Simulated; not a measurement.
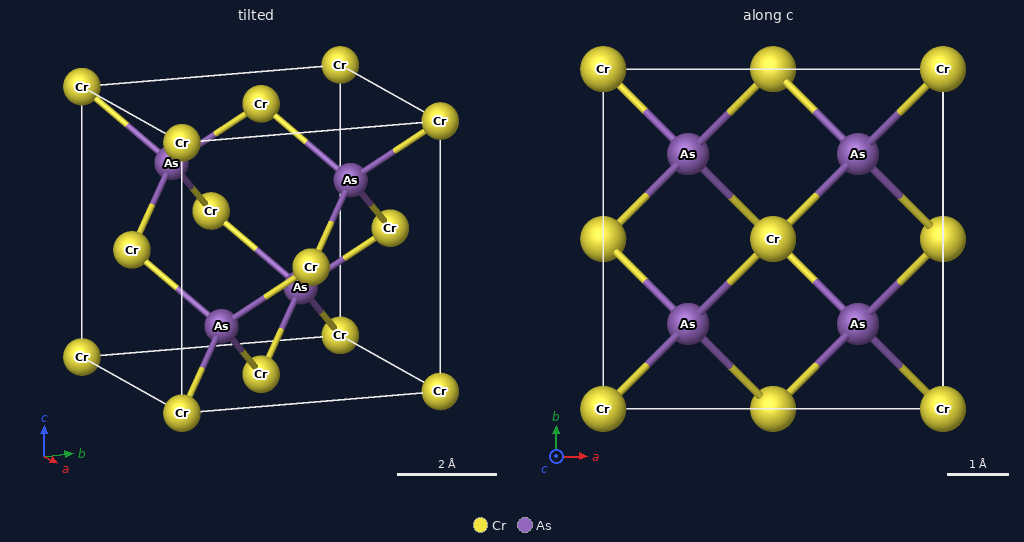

This ball-and-stick model is shown slightly off an axis and along the c axis. The conventional unit cell is drawn as a box. Cell: a = 5.63 Å, b = 5.63 Å, c = 5.63 Å, α = 90.00°, β = 90.00°, γ = 90.00°.

Where the cell comes from: a generated cell, made by putting these elements into a known structure type (the compound may or may not exist in this form). No relaxation was applied. It was the input of a calculation with the program.

**Characterise what is shown.**

The structure is one of CrAs. The atoms follow space group F-43m (No. 216); the Bravais lattice is face-centred cubic. The structure is of the kind named zinc blende (sphalerite type). Cell content 4 Cr, 4 As; Z = 4. Cr bonds to four As in a tetrahedral arrangement at about 2.4 Å. Each As atom has four Cr in a tetrahedral arrangement at about 2.4 Å around it. The bonds build a three-dimensional framework.

Computational set-up: unnamed code, DFT, PAW plane waves, r2SCAN, E_cut = 500 eV, k-points about 0.28 Å⁻¹ apart, Fermi-Dirac smearing of 0.1 eV, collinear spins.

**Which atoms carry magnetic moments in this run, and how do they order?**

The state reached is ferromagnetic. Sizes: Cr 3.1 μB; net moment 6.0 μB in the run's cell of 4 atoms.

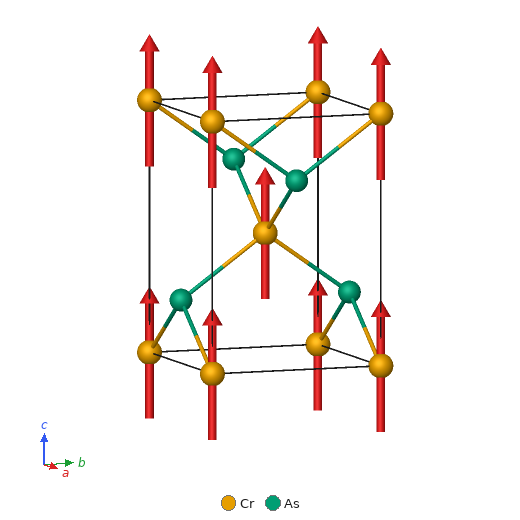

Site moments above 0.25 μB as arrows, small induced ones on non-metal atoms left out (red along the largest or up, blue against, purple across). The run's cell of 4 atoms is drawn, so axes and origin can differ from the first picture.

**What is the band gap, if any?**

No gap: in this calculation bands cross the Fermi level.

**What are the atomic charges by Bader's partition?**

Cr +0.96 e; As -0.96 e.

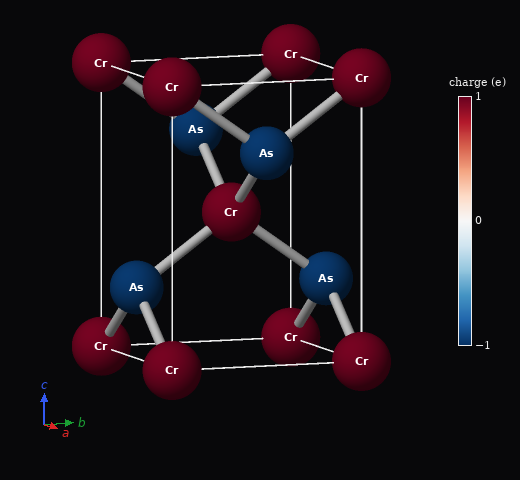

The atoms coloured by those charges. The run's cell of 4 atoms is drawn, so axes and origin can differ from the first picture.

**Does the calculation find this structure at rest?**

No. All forces vanish to within 0.01 eV/Å. The pressure is 0.4 GPa, so the cell would expand.

The run behind this (4 atoms in its input) took 3 min of wall time on one thread (processor not recorded). The program was a development build.
